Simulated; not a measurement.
System: Ta (space group Pm-3m).

Method: plane-wave DFT, scalar-relativistic PAW made under PBE with cores redone for the functional, no dispersion; the given relaxed cell is scaled uniformly, energy at zero smearing counts from the unscaled cell, pressure at the given Fermi-Dirac smearing is positive in compression. All runs: no spin polarisation.

```json
{"setting": "smearing width", "value": "0.1 eV"}
{"setting": "k mesh", "value": "13×13×13"}
```

Settings that differ: r2SCAN: wave cutoff 500 eV; PBE: wave cutoff 420 eV; V(given) differs: r2SCAN 20.23 Å³/atom, PBE 20.62 Å³/atom.

Predict the energy change per atom against V/V(given), with one curve for each functional. The cases: r2SCAN; PBE.

The fitted equilibrium volumes, smallest first, are r2SCAN 20.21, PBE 20.59 Å³/atom. The fitted bulk moduli, smallest first, are PBE 144, r2SCAN 148 GPa.

r2SCAN:
| V/V(given) | energy change per atom (meV) |
| --- | --- |
| 0.88 | 162 |
| 0.92 | 66 |
| 0.96 | 15 |
| 1.00 | 0 |
| 1.04 | 15 |
| 1.08 | 54 |
| 1.12 | 114 |

PBE:
| V/V(given) | energy change per atom (meV) |
| --- | --- |
| 0.88 | 160 |
| 0.92 | 65 |
| 0.96 | 15 |
| 1.00 | 0 |
| 1.04 | 15 |
| 1.08 | 54 |
| 1.12 | 113 |

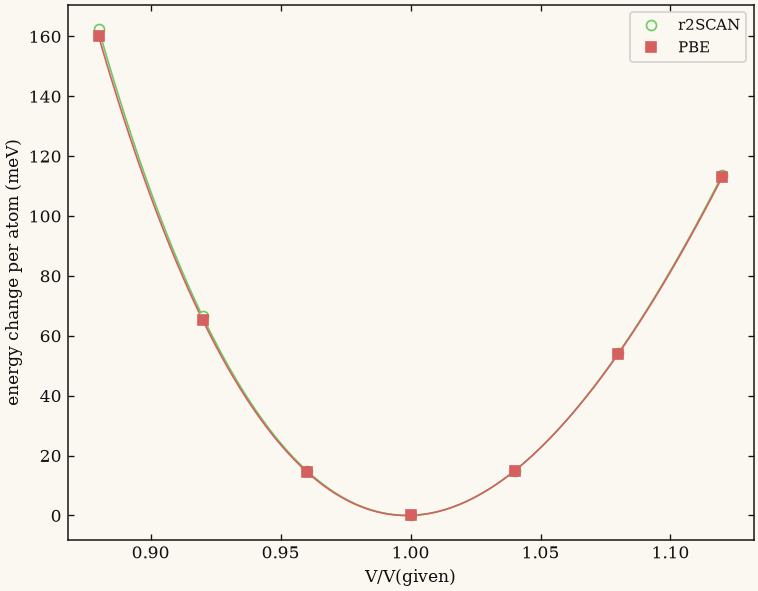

Wall-clock times: PBE equation of state (7 runs), 1.2 to 2.3 s each; r2SCAN equation of state (7 runs), 5.2 to 8.7 s each. They ran on one thread of Intel Xeon Platinum 8259CL (Skylake/Cascade Lake). Each time covers all that its run computed. The hosts were shared with other jobs. The program was a development build.
